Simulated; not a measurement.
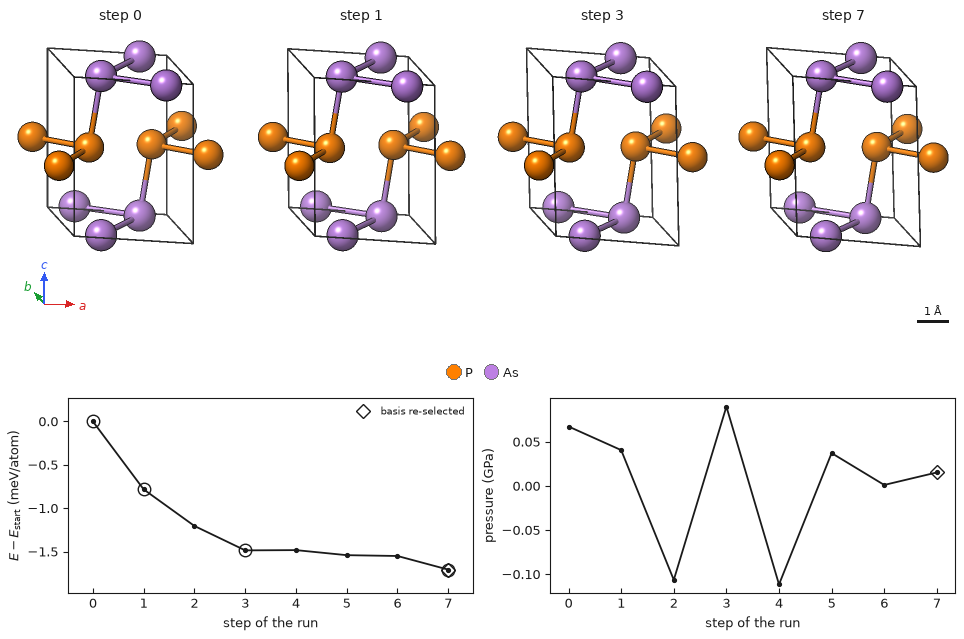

Frames of a relaxation of crystalline AsP (a generated structure, set up in P2_1/m), marked on the history of the run. A ball-and-stick model of the cell of the calculation, seen slightly off an axis.

All numbers below come from DFT PBE, scalar-relativistic, plane waves, PAW. Set-up: plane-wave cutoff 420 eV; k-point mesh 12 × 12 × 10; occupations gaussian; smearing width 0.1 eV; no spin polarisation; cell and atoms relaxed; force threshold 0.01 eV/Å; at most 80 steps.

What happens along the run?

The largest moves relative to the cell, 0.023 Å, are those of P atoms. By element the largest moves are P 0.023 Å, As 0.015 Å. Cell: a 4.074 → 4.228 Å (+3.8 %), b 3.632 → 3.592 Å (−1.1 %), c 5.436 → 5.474 Å (+0.7 %), β 97.4° → 100.2°. Volume +2.6 %. Some distances before and after: As–P 2.444 → 2.430 Å, P–P 2.335 → 2.327 Å. The space group stays P2_1/m (No. 11). After 6 accepted moves (7 points after the start) the energy has fallen by 1.7 meV per atom. Largest force component: 0.048 eV/Å at the start, 0.0021 eV/Å at the end. The pressure goes from 0.07 to 0.02 GPa. At 1 point the geometry stayed and the basis and grid were re-selected for the new cell (energy shift of 0.2 meV per atom at most each time). Cost: 5.9 min on 1 thread of Intel(R) Xeon(R) Platinum 8259CL CPU @ 2.50GHz (Skylake/Cascade Lake), with other jobs on the host, peak memory 0.94 GiB. Energy changes below include the shifts from bases selected anew. From step 0 to 1: volume +0.2 %, energy −0.8 meV per atom. From step 1 to 3: P atoms move most (0.02 Å), volume +1.6 %, energy −0.7 meV per atom. From step 3 to 7: volume +0.8 %, energy −0.2 meV per atom.

```tsv
step	E − E(0), meV/atom	largest force component, eV/Å	pressure, GPa	volume, Å³/atom	note
0	0.00	0.0477	0.07	19.940	
1	-0.78	0.0399	0.04	19.984	
2	-1.20	0.0376	-0.11	20.176	
3	-1.49	0.0327	0.09	20.302	
4	-1.48	0.0423	-0.11	20.466	
5	-1.54	0.0139	0.04	20.449	
6	-1.55	0.0020	0.00	20.455	
7	-1.71	0.0021	0.02	20.455	same geometry, new basis
```
